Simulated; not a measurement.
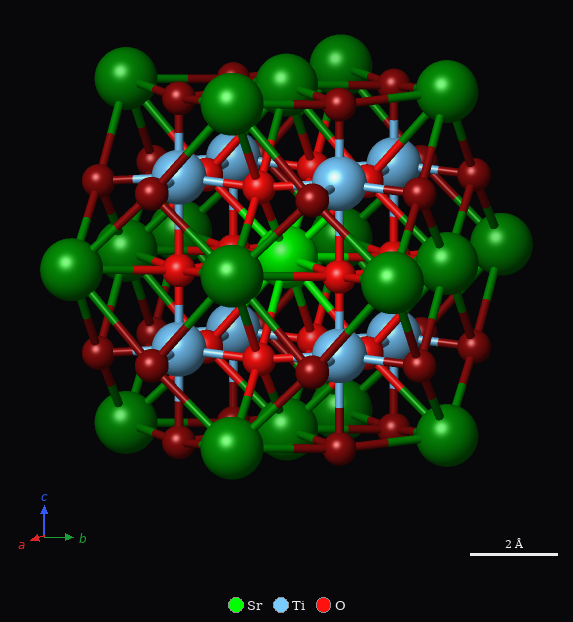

**Figure 1.** The starting structure (ball-and-stick view of the cell of the calculation, seen slightly off an axis; neighbours outside the cell are drawn fainter). An atom can appear more than once, as a periodic image.

# Run report: SrTiO$_{3}$, geometry relaxation (part 1 of 2)

System: SrTiO$_{3}$ (P4mm, 5 atoms in the cell).
Method: DFT PBE, scalar-relativistic, plane waves, PAW, no spin polarisation.

The structure was made by a generator, so it may or may not be a known phase.

## Output
```
Engine: dft, aarch64-unknown-linux-gnu
Pseudopotentials: kind: paw
Pseudopotential: Sr, paw, valence charge 10, recommended cutoff 420 eV (normal), Sr.paw
Pseudopotential: Ti, paw, valence charge 12, recommended cutoff 420 eV (normal), Ti.paw
Pseudopotential: O, paw, valence charge 6, recommended cutoff 420 eV (normal), O.paw
Functional definition: PBE
  parameter kappa = 0.804
  parameter beta = 0.06672455060314922
  exchange = pbe_x(kappa = kappa, mu = beta*pi^2/3)
  correlation = pbe_c(beta = beta)
Crystal: 5 atoms, lattice volume = 61.611 Å³
Basis set: ecut = 420 eV, 1221 PW (Γ), exchange–correlation on 54×54×54 points (8 copies of the dense FFT grid, shifted against one another)
Bands: 25, of which v1, the nominal top of the filled ones, is band 20 counted from 1 (19 counted from 0)
Symmetry: 8 space group operations
Space group: P4mm (ITA 99), of the structure as read, at distance tolerance 3.9e-5 Å
k-points: 75 of 512 (time reversal used)
Non-local potential: Sr, projectors of the file, l = 0: 3, l = 1: 2, l = 2: 2
Non-local potential: Ti, projectors of the file, l = 0: 3, l = 1: 2, l = 2: 3, l = 3: 1
Non-local potential: O, projectors of the file, l = 0: 2, l = 1: 2, l = 2: 1
PAW form: soft (Blöchl's): semilocal exchange-correlation on the pseudo side does not see the compensation charge
PAW one-centre angular grid: Sr, 110 points (default); XC on 64 Gauss nodes
PAW one-centre angular grid: Ti, 590 points (default); XC on 64 Gauss nodes
PAW one-centre angular grid: O, 110 points (default); XC on 64 Gauss nodes
Initial density: superposition of atomic densities (neutral atoms: chi_scale 0, normalization atom), corrected by the library's trained network
Initial wavefunctions: pseudopotential atomic-orbital guess
Functional: x = pbe(κ = 0.804, μ = 0.2195149727645171), c = pbe(β = 0.06672455060314922)
SCF iter   1: F=—  HF=-7754.491069 eV  |F-HF|=—  |Δ(HF+E_count)|=         —  Δρ=1.90e-3  dr2=1.62e-3  ethr=1.77e-3  ⟨swp⟩=7.5  Hψ=10132  notcnv=0
preconditioner: auto → Resta (q_TF=auto, 2.539 Å⁻¹)  ε∞=5.5  [insulator: Δε(μ)=1.878 eV  Ē_g=12.157 eV  σ=0.020 eV  W_gap=1.00  n_scr=18 (ndim 8)  ℏωp=25.9 eV  f_vac=0.001  D(μ)=0.00/eV (n_scr^D=0)  ε∞_Penn≈5.5]
SCF iter   2: F=—  HF=-7754.493729 eV  |F-HF|=—  |Δ(HF+E_count)|=   2.66e-3  Δρ=8.69e-4  dr2=2.57e-4  ethr=4.05e-6  ⟨swp⟩=3.3  Hψ=4294  notcnv=0  defer=32
SCF iter   3: F=—  HF=-7754.493894 eV  |F-HF|=—  |Δ(HF+E_count)|=   1.65e-4  Δρ=2.07e-4  dr2=2.22e-5  ethr=6.42e-7  ⟨swp⟩=2.7  Hψ=2908  notcnv=0  defer=32
SCF iter   4: F=—  HF=-7754.494427 eV  |F-HF|=—  |Δ(HF+E_count)|=   5.33e-4  Δρ=4.71e-5  dr2=1.52e-6  ethr=5.54e-8  ⟨swp⟩=2.0  Hψ=3081  notcnv=0  defer=32
SCF iter   5: F=—  HF=-7754.494427 eV  |F-HF|=—  |Δ(HF+E_count)|=   2.87e-8  Δρ=1.75e-5  dr2=3.37e-7  ethr=3.81e-9  ⟨swp⟩=2.1  Hψ=2149  notcnv=0  defer=32
SCF iter   6: F=-7754.494427 eV  HF=-7754.494427 eV  |F-HF|=2.64e-8  |Δ(HF+E_count)|=   5.02e-8  Δρ=5.46e-6  dr2=3.57e-8  ethr=2.50e-10  ⟨swp⟩=13.4  Hψ=14236  notcnv=0
SCF 1 converged in 6 iterations: F = -7754.494427 eV  dr2 = 3.57e-8
  greatest PAW one-centre occupation: 0.999 electrons in one spin orbital (limit 2), on the Ti atom at site 1 (counted from 0), in its partial waves of l = 0
relax step   1: F+E_penalty+E_count = -7754.49442733 eV  Δ(F+E_penalty+E_count) = +0.000e0 eV  max|allowed force component| = 5.651e-2 eV/Å  Δτ_max = 0.0000 Å  P = +0.061 GPa  Ω = 61.611 Å³  (6 SCF iters, dr2 threshold 1.00e-7 eV, accepted)
Crystal: 5 atoms, lattice volume = 61.634 Å³
Initial density: handed on by an earlier stage of this run
Initial wavefunctions: those handed on with the density
iter 1 solved again at ethr=2.78e-8 eV; its pass at ethr=3.10e-3 eV (dr2=1.11e-5 eV) is discarded
SCF iter   1: F=—  HF=-7754.493960 eV  |F-HF|=—  |Δ(HF+E_count)|=         —  Δρ=1.87e-4  dr2=1.13e-5  ethr=2.78e-8  ⟨swp⟩=3.2  Hψ=10478  notcnv=0
preconditioner: auto → Resta (q_TF=auto, 2.539 Å⁻¹)  ε∞=5.5  [insulator: Δε(μ)=1.898 eV  Ē_g=12.175 eV  σ=0.020 eV  W_gap=1.00  n_scr=18 (ndim 8)  ℏωp=25.9 eV  f_vac=0.001  D(μ)=0.00/eV (n_scr^D=0)  ε∞_Penn≈5.5]
SCF iter   2: F=—  HF=-7754.494487 eV  |F-HF|=—  |Δ(HF+E_count)|=   5.27e-4  Δρ=9.74e-5  dr2=3.74e-6  ethr=2.78e-8  ⟨swp⟩=2.0  Hψ=3269  notcnv=0
SCF iter   3: F=—  HF=-7754.494486 eV  |F-HF|=—  |Δ(HF+E_count)|=   5.91e-7  Δρ=2.31e-5  dr2=3.24e-7  ethr=9.35e-9  ⟨swp⟩=2.5  Hψ=3038  notcnv=0
iter 4 did not close the SCF: its close was put off for the readings that it lacked (scf_convergence_deferred on its scf_iter line)
SCF iter   4: F=-7754.494486 eV  HF=-7754.494486 eV  |F-HF|=6.71e-10  |Δ(HF+E_count)|=   3.37e-8  Δρ=8.01e-6  dr2=2.93e-8  ethr=8.10e-10  ⟨swp⟩=2.5  Hψ=2938  notcnv=0
iter 5 did not close the SCF: its close was put off for the readings that it lacked (scf_convergence_deferred on its scf_iter line)
SCF iter   5: F=-7754.494486 eV  HF=-7754.494486 eV  |F-HF|=5.24e-10  |Δ(HF+E_count)|=   9.86e-9  Δρ=2.34e-6  dr2=2.56e-9  ethr=7.34e-11  ⟨swp⟩=2.2  Hψ=2824  notcnv=0
SCF iter   6: F=-7754.494486 eV  HF=-7754.494486 eV  |F-HF|=7.73e-11  |Δ(HF+E_count)|=  5.69e-10  Δρ=4.01e-7  dr2=7.64e-11  ethr=6.41e-12  ⟨swp⟩=5.9  Hψ=11549  notcnv=0
SCF 2 converged in 6 iterations: F = -7754.494486 eV  dr2 = 7.64e-11
relax step   2: F+E_penalty+E_count = -7754.49448616 eV  Δ(F+E_penalty+E_count) = -5.883e-5 eV  max|allowed force component| = 4.774e-2 eV/Å  Δτ_max = 0.0018 Å  P = -0.005 GPa  Ω = 61.634 Å³  energy of the carried Pulay correction = -7.986e-5 eV  (6 SCF iters, dr2 threshold 2.00e-7 eV, accepted)
Crystal: 5 atoms, lattice volume = 61.608 Å³
iter 1 solved again at ethr=1.03e-6 eV; its pass at ethr=3.10e-3 eV (dr2=4.11e-4 eV) is discarded
SCF iter   1: F=—  HF=-7754.494533 eV  |F-HF|=—  |Δ(HF+E_count)|=         —  Δρ=7.88e-4  dr2=4.65e-4  ethr=1.03e-6  ⟨swp⟩=3.0  Hψ=10648  notcnv=0
preconditioner: auto → Resta (q_TF=auto, 2.539 Å⁻¹)  ε∞=5.5  [insulator: Δε(μ)=1.892 eV  Ē_g=12.174 eV  σ=0.020 eV  W_gap=1.00  n_scr=18 (ndim 8)  ℏωp=25.9 eV  f_vac=0.001  D(μ)=0.00/eV (n_scr^D=0)  ε∞_Penn≈5.5]
SCF iter   2: F=—  HF=-7754.494437 eV  |F-HF|=—  |Δ(HF+E_count)|=   9.64e-5  Δρ=4.27e-4  dr2=1.47e-4  ethr=1.03e-6  ⟨swp⟩=2.2  Hψ=2368  notcnv=0
SCF iter   3: F=—  HF=-7754.494391 eV  |F-HF|=—  |Δ(HF+E_count)|=   4.58e-5  Δρ=9.78e-5  dr2=7.51e-6  ethr=3.67e-7  ⟨swp⟩=2.5  Hψ=2879  notcnv=0
SCF iter   4: F=—  HF=-7754.494931 eV  |F-HF|=—  |Δ(HF+E_count)|=   5.39e-4  Δρ=4.02e-5  dr2=6.81e-7  ethr=1.88e-8  ⟨swp⟩=2.0  Hψ=3375  notcnv=0
iter 5 did not close the SCF: its close was put off for the readings that it lacked (scf_convergence_deferred on its scf_iter line)
SCF iter   5: F=-7754.494931 eV  HF=-7754.494931 eV  |F-HF|=1.09e-8  |Δ(HF+E_count)|=   3.05e-7  Δρ=8.62e-6  dr2=2.71e-8  ethr=1.70e-9  ⟨swp⟩=2.0  Hψ=2641  notcnv=0
SCF iter   6: F=-7754.494931 eV  HF=-7754.494931 eV  |F-HF|=1.40e-9  |Δ(HF+E_count)|=   2.05e-8  Δρ=3.53e-6  dr2=4.18e-9  ethr=6.77e-11  ⟨swp⟩=7.1  Hψ=12607  notcnv=0
SCF 3 converged in 6 iterations: F = -7754.494931 eV  dr2 = 4.18e-9
relax step   3: F+E_penalty+E_count = -7754.49493090 eV  Δ(F+E_penalty+E_count) = -4.447e-4 eV  max|allowed force component| = 4.421e-2 eV/Å  Δτ_max = 0.0093 Å  P = -0.083 GPa  Ω = 61.608 Å³  energy of the carried Pulay correction = +1.091e-5 eV  (6 SCF iters, dr2 threshold 1.42e-7 eV, accepted)
Crystal: 5 atoms, lattice volume = 61.461 Å³
iter 1 solved again at ethr=2.13e-6 eV; its pass at ethr=3.10e-3 eV (dr2=8.53e-4 eV) is discarded
SCF iter   1: F=—  HF=-7754.495348 eV  |F-HF|=—  |Δ(HF+E_count)|=         —  Δρ=1.30e-3  dr2=8.64e-4  ethr=2.13e-6  ⟨swp⟩=2.1  Hψ=10227  notcnv=0
preconditioner: auto → Resta (q_TF=auto, 2.540 Å⁻¹)  ε∞=5.5  [insulator: Δε(μ)=1.898 eV  Ē_g=12.178 eV  σ=0.020 eV  W_gap=1.00  n_scr=18 (ndim 8)  ℏωp=25.9 eV  f_vac=0.000  D(μ)=0.00/eV (n_scr^D=0)  ε∞_Penn≈5.5]
SCF iter   2: F=—  HF=-7754.495222 eV  |F-HF|=—  |Δ(HF+E_count)|=   1.26e-4  Δρ=6.70e-4  dr2=2.39e-4  ethr=2.13e-6  ⟨swp⟩=1.2  Hψ=1887  notcnv=0
SCF iter   3: F=—  HF=-7754.495170 eV  |F-HF|=—  |Δ(HF+E_count)|=   5.20e-5  Δρ=1.33e-4  dr2=1.11e-5  ethr=5.96e-7  ⟨swp⟩=2.4  Hψ=2847  notcnv=0
SCF iter   4: F=—  HF=-7754.495724 eV  |F-HF|=—  |Δ(HF+E_count)|=   5.54e-4  Δρ=4.12e-5  dr2=7.89e-7  ethr=2.77e-8  ⟨swp⟩=2.0  Hψ=3357  notcnv=0
iter 5 did not close the SCF: its close was put off for the readings that it lacked (scf_convergence_deferred on its scf_iter line)
SCF iter   5: F=-7754.495724 eV  HF=-7754.495724 eV  |F-HF|=1.35e-8  |Δ(HF+E_count)|=   2.31e-7  Δρ=9.82e-6  dr2=4.37e-8  ethr=1.97e-9  ⟨swp⟩=2.9  Hψ=3535  notcnv=0
SCF iter   6: F=-7754.495724 eV  HF=-7754.495724 eV  |F-HF|=6.08e-10  |Δ(HF+E_count)|=   6.13e-9  Δρ=2.44e-6  dr2=2.57e-9  ethr=1.09e-10  ⟨swp⟩=6.8  Hψ=12248  notcnv=0
SCF 4 converged in 6 iterations: F = -7754.495724 eV  dr2 = 2.57e-9
relax step   4: F+E_penalty+E_count = -7754.49572394 eV  Δ(F+E_penalty+E_count) = -7.930e-4 eV  max|allowed force component| = 3.162e-2 eV/Å  Δτ_max = 0.0092 Å  P = +0.065 GPa  Ω = 61.461 Å³  energy of the carried Pulay correction = +5.264e-4 eV  (6 SCF iters, dr2 threshold 1.22e-7 eV, accepted)
Crystal: 5 atoms, lattice volume = 61.470 Å³
iter 1 solved again at ethr=1.19e-8 eV; its pass at ethr=3.10e-3 eV (dr2=4.78e-6 eV) is discarded
SCF iter   1: F=—  HF=-7754.495156 eV  |F-HF|=—  |Δ(HF+E_count)|=         —  Δρ=1.12e-4  dr2=5.66e-6  ethr=1.19e-8  ⟨swp⟩=3.1  Hψ=10729  notcnv=0
preconditioner: auto → Resta (q_TF=auto, 2.540 Å⁻¹)  ε∞=5.5  [insulator: Δε(μ)=1.885 eV  Ē_g=12.163 eV  σ=0.020 eV  W_gap=1.00  n_scr=18 (ndim 8)  ℏωp=25.9 eV  f_vac=0.001  D(μ)=0.00/eV (n_scr^D=0)  ε∞_Penn≈5.5]
SCF iter   2: F=—  HF=-7754.495708 eV  |F-HF|=—  |Δ(HF+E_count)|=   5.53e-4  Δρ=6.11e-5  dr2=2.15e-6  ethr=1.19e-8  ⟨swp⟩=2.0  Hψ=3301  notcnv=0
SCF iter   3: F=—  HF=-7754.495708 eV  |F-HF|=—  |Δ(HF+E_count)|=   5.61e-7  Δρ=1.56e-5  dr2=1.52e-7  ethr=5.37e-9  ⟨swp⟩=2.7  Hψ=3113  notcnv=0
iter 4 did not close the SCF: its close was put off for the readings that it lacked (scf_convergence_deferred on its scf_iter line)
SCF iter   4: F=-7754.495708 eV  HF=-7754.495708 eV  |F-HF|=1.18e-10  |Δ(HF+E_count)|=   1.46e-8  Δρ=6.88e-6  dr2=1.96e-8  ethr=3.80e-10  ⟨swp⟩=2.1  Hψ=2668  notcnv=0
iter 5 did not close the SCF: its close was put off for the readings that it lacked (scf_convergence_deferred on its scf_iter line)
SCF iter   5: F=-7754.495708 eV  HF=-7754.495708 eV  |F-HF|=1.38e-9  |Δ(HF+E_count)|=   4.71e-9  Δρ=2.34e-6  dr2=3.37e-9  ethr=4.89e-11  ⟨swp⟩=2.8  Hψ=3392  notcnv=0
SCF iter   6: F=-7754.495708 eV  HF=-7754.495708 eV  |F-HF|=4.37e-11  |Δ(HF+E_count)|=  1.73e-11  Δρ=3.58e-7  dr2=1.11e-10  ethr=8.42e-12  ⟨swp⟩=6.0  Hψ=11514  notcnv=0
SCF 5 converged in 6 iterations: F = -7754.495708 eV  dr2 = 1.11e-10
relax step   5: F+E_penalty+E_count = -7754.49570784 eV  Δ(F+E_penalty+E_count) = +1.610e-5 eV  max|allowed force component| = 1.809e-2 eV/Å  Δτ_max = 0.0006 Å  P = +0.027 GPa  Ω = 61.470 Å³  energy of the carried Pulay correction = +4.943e-4 eV  (6 SCF iters, dr2 threshold 6.25e-8 eV, accepted)
Crystal: 5 atoms, lattice volume = 61.483 Å³
iter 1 solved again at ethr=1.11e-7 eV; its pass at ethr=3.10e-3 eV (dr2=4.42e-5 eV) is discarded
SCF iter   1: F=—  HF=-7754.495150 eV  |F-HF|=—  |Δ(HF+E_count)|=         —  Δρ=2.73e-4  dr2=5.07e-5  ethr=1.11e-7  ⟨swp⟩=2.7  Hψ=10222  notcnv=0
preconditioner: auto → Resta (q_TF=auto, 2.540 Å⁻¹)  ε∞=5.6  [insulator: Δε(μ)=1.882 eV  Ē_g=12.159 eV  σ=0.020 eV  W_gap=1.00  n_scr=18 (ndim 8)  ℏωp=25.9 eV  f_vac=0.000  D(μ)=0.00/eV (n_scr^D=0)  ε∞_Penn≈5.6]
SCF iter   2: F=—  HF=-7754.495702 eV  |F-HF|=—  |Δ(HF+E_count)|=   5.52e-4  Δρ=1.40e-4  dr2=1.45e-5  ethr=1.11e-7  ⟨swp⟩=2.3  Hψ=3172  notcnv=0
SCF iter   3: F=—  HF=-7754.495696 eV  |F-HF|=—  |Δ(HF+E_count)|=   6.70e-6  Δρ=3.17e-5  dr2=7.49e-7  ethr=3.61e-8  ⟨swp⟩=2.0  Hψ=2705  notcnv=0
SCF iter   4: F=—  HF=-7754.495695 eV  |F-HF|=—  |Δ(HF+E_count)|=   8.99e-8  Δρ=1.08e-5  dr2=4.72e-8  ethr=1.87e-9  ⟨swp⟩=2.1  Hψ=2929  notcnv=0
iter 5 did not close the SCF: its close was put off for the readings that it lacked (scf_convergence_deferred on its scf_iter line)
SCF iter   5: F=-7754.495695 eV  HF=-7754.495695 eV  |F-HF|=3.64e-11  |Δ(HF+E_count)|=   2.34e-8  Δρ=3.29e-6  dr2=5.01e-9  ethr=1.18e-10  ⟨swp⟩=2.2  Hψ=3016  notcnv=0
SCF iter   6: F=-7754.495695 eV  HF=-7754.495695 eV  |F-HF|=1.06e-10  |Δ(HF+E_count)|=   1.76e-9  Δρ=8.51e-7  dr2=2.91e-10  ethr=1.25e-11  ⟨swp⟩=6.4  Hψ=11758  notcnv=0
SCF 6 converged in 6 iterations: F = -7754.495695 eV  dr2 = 2.91e-10
relax step   6: F+E_penalty+E_count = -7754.49569544 eV  Δ(F+E_penalty+E_count) = +1.240e-5 eV  max|allowed force component| = 5.211e-3 eV/Å  Δτ_max = 0.0027 Å  P = -0.055 GPa  Ω = 61.483 Å³  energy of the carried Pulay correction = +4.497e-4 eV  (6 SCF iters, dr2 threshold 2.05e-8 eV, accepted)
Crystal: 5 atoms, lattice volume = 61.471 Å³
iter 1 solved again at ethr=1.77e-8 eV; its pass at ethr=3.10e-3 eV (dr2=7.07e-6 eV) is discarded
SCF iter   1: F=—  HF=-7754.495188 eV  |F-HF|=—  |Δ(HF+E_count)|=         —  Δρ=1.08e-4  dr2=7.41e-6  ethr=1.77e-8  ⟨swp⟩=2.8  Hψ=10225  notcnv=0
preconditioner: auto → Resta (q_TF=auto, 2.540 Å⁻¹)  ε∞=5.6  [insulator: Δε(μ)=1.884 eV  Ē_g=12.161 eV  σ=0.020 eV  W_gap=1.00  n_scr=18 (ndim 8)  ℏωp=25.9 eV  f_vac=0.000  D(μ)=0.00/eV (n_scr^D=0)  ε∞_Penn≈5.6]
SCF iter   2: F=—  HF=-7754.495746 eV  |F-HF|=—  |Δ(HF+E_count)|=   5.59e-4  Δρ=5.22e-5  dr2=2.03e-6  ethr=1.77e-8  ⟨swp⟩=2.0  Hψ=3300  notcnv=0
SCF iter   3: F=—  HF=-7754.495746 eV  |F-HF|=—  |Δ(HF+E_count)|=   5.70e-7  Δρ=1.48e-5  dr2=1.31e-7  ethr=5.07e-9  ⟨swp⟩=2.2  Hψ=2789  notcnv=0
iter 4 did not close the SCF: its close was put off for the readings that it lacked (scf_convergence_deferred on its scf_iter line)
SCF iter   4: F=-7754.495746 eV  HF=-7754.495746 eV  |F-HF|=2.20e-9  |Δ(HF+E_count)|=   7.13e-9  Δρ=5.30e-6  dr2=1.06e-8  ethr=3.27e-10  ⟨swp⟩=2.7  Hψ=3010  notcnv=0
iter 5 did not close the SCF: its close was put off for the readings that it lacked (scf_convergence_deferred on its scf_iter line)
SCF iter   5: F=-7754.495746 eV  HF=-7754.495746 eV  |F-HF|=7.61e-10  |Δ(HF+E_count)|=   4.45e-9  Δρ=2.07e-6  dr2=1.79e-9  ethr=2.66e-11  ⟨swp⟩=2.6  Hψ=3149  notcnv=0
SCF iter   6: F=-7754.495746 eV  HF=-7754.495746 eV  |F-HF|=1.27e-11  |Δ(HF+E_count)|=  1.66e-10  Δρ=3.59e-7  dr2=7.39e-11  ethr=4.47e-12  ⟨swp⟩=5.8  Hψ=10824  notcnv=0
SCF 7 converged in 6 iterations: F = -7754.495746 eV  dr2 = 7.39e-11
relax step   7: F+E_penalty+E_count = -7754.49574584 eV  Δ(F+E_penalty+E_count) = -5.039e-5 eV  max|allowed force component| = 2.279e-4 eV/Å  Δτ_max = 0.0010 Å  P = +0.001 GPa  Ω = 61.471 Å³  energy of the carried Pulay correction = +4.935e-4 eV  (6 SCF iters, dr2 threshold 1.15e-8 eV, accepted)
Initial wavefunctions: pseudopotential atomic-orbital guess (no wavefunctions were taken with the density)
iter 1 solved again at ethr=4.05e-7 eV; its pass at ethr=3.10e-3 eV (dr2=1.62e-4 eV) is discarded
SCF iter   1: F=—  HF=-7754.494807 eV  |F-HF|=—  |Δ(HF+E_count)|=         —  Δρ=4.35e-5  dr2=3.67e-7  ethr=4.05e-7  ⟨swp⟩=3.9  Hψ=15251  notcnv=0
preconditioner: auto → Resta (q_TF=auto, 2.540 Å⁻¹)  ε∞=5.5  [insulator: Δε(μ)=1.884 eV  Ē_g=12.161 eV  σ=0.020 eV  W_gap=1.00  n_scr=18 (ndim 8)  ℏωp=25.9 eV  f_vac=0.000  D(μ)=0.00/eV (n_scr^D=0)  ε∞_Penn≈5.5]
SCF iter   2: F=—  HF=-7754.495366 eV  |F-HF|=—  |Δ(HF+E_count)|=   5.59e-4  Δρ=2.15e-5  dr2=7.94e-8  ethr=9.19e-10  ⟨swp⟩=2.9  Hψ=3784  notcnv=0
SCF iter   3: F=—  HF=-7754.495366 eV  |F-HF|=—  |Δ(HF+E_count)|=   6.50e-8  Δρ=1.31e-5  dr2=2.63e-8  ethr=1.98e-10  ⟨swp⟩=1.3  Hψ=1927  notcnv=0
SCF iter   4: F=—  HF=-7754.495366 eV  |F-HF|=—  |Δ(HF+E_count)|=   4.44e-8  Δρ=7.11e-7  dr2=2.08e-10  ethr=6.58e-11  ⟨swp⟩=2.3  Hψ=2826  notcnv=0
iter 5 did not close the SCF: its close was put off for the readings that it lacked (scf_convergence_deferred on its scf_iter line)
SCF iter   5: F=-7754.495366 eV  HF=-7754.495366 eV  |F-HF|=2.73e-12  |Δ(HF+E_count)|=  6.18e-11  Δρ=2.14e-7  dr2=2.45e-11  ethr=1.00e-12  ⟨swp⟩=2.4  Hψ=2856  notcnv=0
SCF iter   6: F=-7754.495366 eV  HF=-7754.495366 eV  |F-HF|=0.00e0  |Δ(HF+E_count)|=  5.46e-12  Δρ=6.01e-8  dr2=2.05e-12  ethr=1.00e-12  ⟨swp⟩=5.0  Hψ=9047  notcnv=0
SCF 8 converged in 6 iterations: F = -7754.495366 eV  dr2 = 2.05e-12
relax step   8: F+E_penalty+E_count = -7754.49536614 eV  Δ(F+E_penalty+E_count) = +3.797e-4 eV  max|allowed force component| = 1.455e-4 eV/Å  Δτ_max = 0.0000 Å  P = -0.014 GPa  Ω = 61.471 Å³  stress off target by 4.34e-2 GPa  SCF on the basis re-selected at this cell (its energy is not comparable with the rows above)  (6 SCF iters)
```

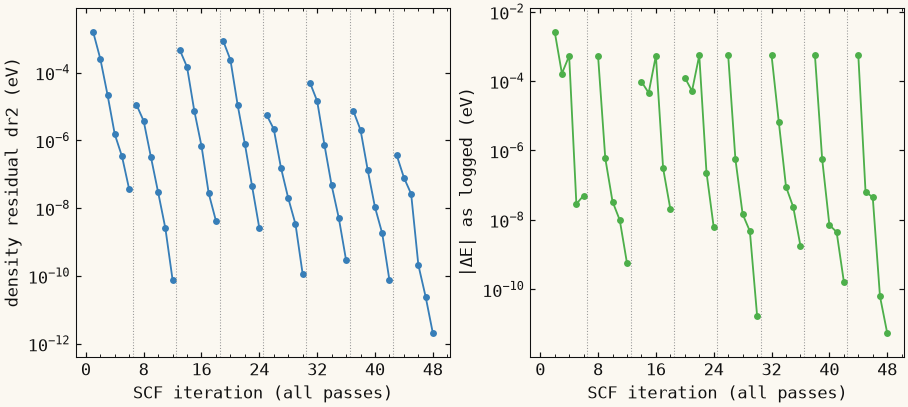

**Figure 2.** Convergence of the self-consistent field: density residual dr2 and size of the energy change against the SCF iteration. The dotted lines part the SCF passes of the relaxation: geometry steps, rejected trials and re-solves on a re-selected basis. The 8 passes take 6 iterations each, 48 in all.

Timing: the PBE cell relaxation behind this (5 atoms in its input) needed 2 min of wall time on one thread of Arm Neoverse V1, with a peak memory of 0.42 GiB. Launch command: `dft run input.yaml --threads 1 --pin off --max-ram 2560MiB --backend cpu --events-out ev --progress --plain --runs-dir out`. The host was shared with other jobs. The program was a development build.
